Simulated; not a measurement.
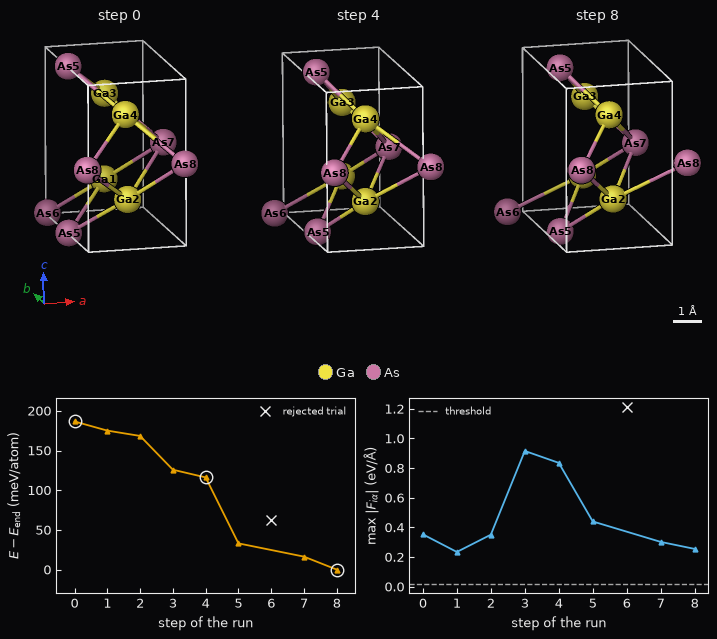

Frames of a relaxation of crystalline GaAs (built on the CuAu (L1_0)_123 type) (coarse preliminary run), marked on the history of the run. The picture is a ball-and-stick view of the cell of the calculation, reduced to other axes, seen slightly off an axis. Lengths and directions refer to the drawn axes.

Level of theory: DFT PBE, scalar-relativistic, plane waves, PAW. Settings: plane-wave cutoff 420 eV; k-point mesh 6 × 4 × 4; occupations gaussian; smearing width 0.1 eV; no spin polarisation; cell and atoms relaxed; force threshold 0.015 eV/Å; at most 120 steps.

What happens along the run?

Answer. The run was cut off at its time limit before the relaxation converged, so the last structure is only a point on the way. The atom that moves furthest relative to the cell is As6 (0.68 Å roughly along −a). Largest moves by element: As 0.68 Å, Ga 0.18 Å. The drawn cell changes as follows: a 3.733 → 4.045 Å (+8.3 %), b 6.291 → 6.332 Å (+0.6 %), c 6.326 → 6.188 Å (−2.2 %), α 89.3° → 87.7°, β 89.8° → 89.2°, γ 90.0° → 90.3°; the volume changes by +6.6 %. Among the contacts that change: Ga2–As6 2.892 → 3.656 Å, Ga1–As8 2.931 → 3.618 Å, Ga1–As5 2.978 → 3.617 Å, Ga3–As5 2.878 → 3.511 Å. Bond angles that change, for instance: As6–Ga2–As7 102.3° → 123.1°, As5–Ga1–As8 102.2° → 122.3°, Ga2–As6–Ga3 98.2° → 117.8°. The space group stays P1 (No. 1). The energy falls by 187 meV per atom in 7 accepted moves (8 points after the start). The largest force component goes from 0.35 to 0.25 eV/Å. The pressure goes from 2.98 to 1.13 GPa. The line search rejected the trial step at point 6 of the run, counted from 0. From step 0 to 4: As atoms move most (0.44 Å), volume −4.2 %, energy −70.5 meV per atom. From step 4 to 8: As8 moves most (0.26 Å), volume +11.3 %, energy −116 meV per atom.

```tsv
step	E − E(0), meV/atom	largest force component, eV/Å	pressure, GPa	volume, Å³/atom	note
0	0.00	0.3530	2.98	18.569	
1	-11.54	0.2342	-1.62	19.827	
2	-18.24	0.3508	-0.68	19.510	
3	-60.76	0.9160	3.21	18.425	
4	-70.47	0.8355	8.15	17.787	
5	-153.52	0.4401	2.13	19.274	
6	-123.66	1.2150	3.34	19.029	rejected
7	-170.21	0.3021	1.42	19.613	
8	-186.58	0.2548	1.13	19.792
```

The PBE cell relaxation behind this (8 atoms in its input) was stopped at its time limit after 5.1 min of wall time on one thread of Intel Xeon 6975P-C (Granite Rapids), with a peak memory of 0.69 GiB. Launch command: `dft run input.yaml --threads 1 --pin off --max-ram 2560MiB --backend cpu --events-out ev --progress --plain --runs-dir out`. The host was shared, and the program was a development build.
